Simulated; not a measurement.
Start from this file.

```
Pr Pb
1.0
     4.85960    0.00000    0.00000
     0.00000    4.85960    0.00000
     0.00000    0.00000    4.85960
Pr Pb
1 3
Direct
  0.00000 0.00000 0.00000
  0.00000 0.50000 0.50000
  0.50000 0.50000 0.00000
  0.50000 0.00000 0.50000
```

Question: What would you see if this were drawn?

Answer: Formula: PrPb$_{3}$. The atoms follow space group Pm-3m (No. 221); the Bravais lattice is primitive cubic. Among the common structure types it is Cu₃Au (L1₂) type. The cell holds 4 atoms (1 Pr, 3 Pb), Z = 1. The Pr atoms are each bonded to twelve Pb in a cuboctahedral arrangement at 3.44 Å. Each Pb is bonded to eight Pb and four Pr in a cuboctahedral arrangement (3.44 Å to Pb, 3.44 Å to Pr). The bonds build a three-dimensional framework.

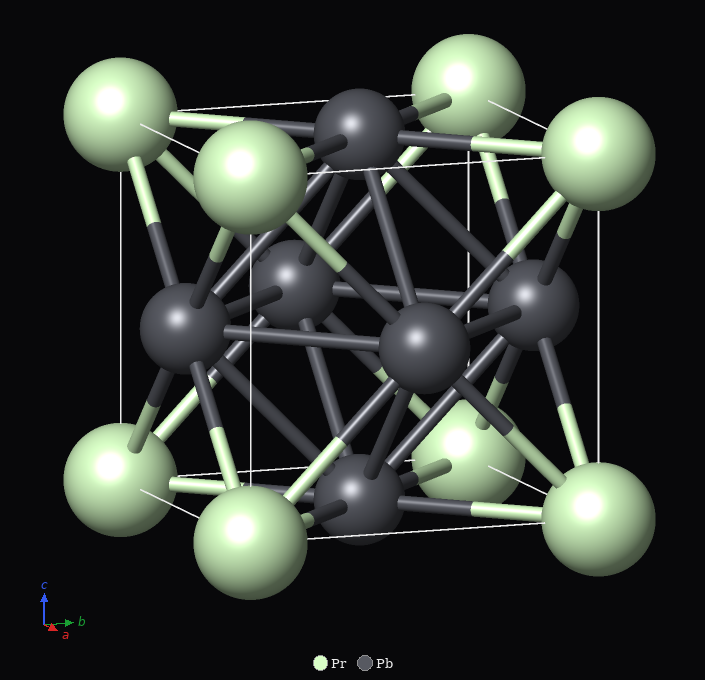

Ball-and-stick drawing of the structure, looking slightly off an axis. The conventional unit cell is drawn as a box.

The structure comes from a structure type known for this compound. Earlier steps of the study may have refined or changed the cell and positions. The program was used for an electronic-structure calculation on it.

At this level of theory the cell isn't at rest (compressed, at 4 GPa), so its distances can differ from those at equilibrium, the more so the softer the solid.

Cost: the PBE+U single point behind this (4 atoms in its input) took 3.9 s of wall time on 4 threads of Arm Neoverse V2, with a peak memory of 0.62 GiB. Launch command: `dft run input.yaml --threads 4 --pin off --max-ram 9216MiB --backend cpu --events-out ev --progress --plain --runs-dir out`. The host was shared, so the time is rough. The program was a development build.
